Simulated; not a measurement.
Cd

```
CELL_PARAMETERS angstrom
-0.33130 -0.33130 2.91615
-3.88413 3.88413 0.00000
-3.76755 -3.76755 -0.85129
ATOMIC_POSITIONS crystal
Cd 0.00000 0.30997 0.75000
Cd 0.50000 0.80997 0.75000
Cd 0.00000 0.69003 0.25000
Cd 0.50000 0.19003 0.25000
```

Space group Cmcm (the run itself found C2/c); set up as Cd, beta-Sn type; a generated structure, not necessarily the stable one; changed on purpose from its base cell (volume × 1.04); computed pressure about −2 GPa in this cell.

Method: DFT, PBEsol, plane waves (420 eV) with PAW, scalar-relativistic.

What can the converged valence pseudo-density and electron localisation function tell about the bonding?

Cd–Cd (2.95 Å): ρ is about 0.21 e/Å³ halfway; the ELF is about 0.25 at the midpoint; no localised pair shows between them.
Cd–Cd (3.12 Å): the density is about 0.16 e/Å³ at the midpoint; the ELF is about 0.20 at the midpoint: no shared electron pair shows on this line.

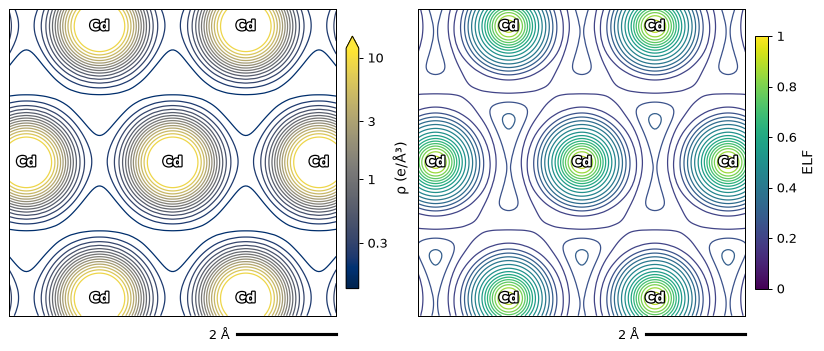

Computed valence pseudo-density and electron localisation function on the (001) plane of the conventional cell, in this order. 

The density is the valence pseudo-density of a PAW calculation; it isn't the true density close to the nuclei.

Time and hardware: the PBEsol equation of state behind this (2 atoms in its input) took 9.5 s of wall time on 2 threads (processor not recorded). The program was a development build.
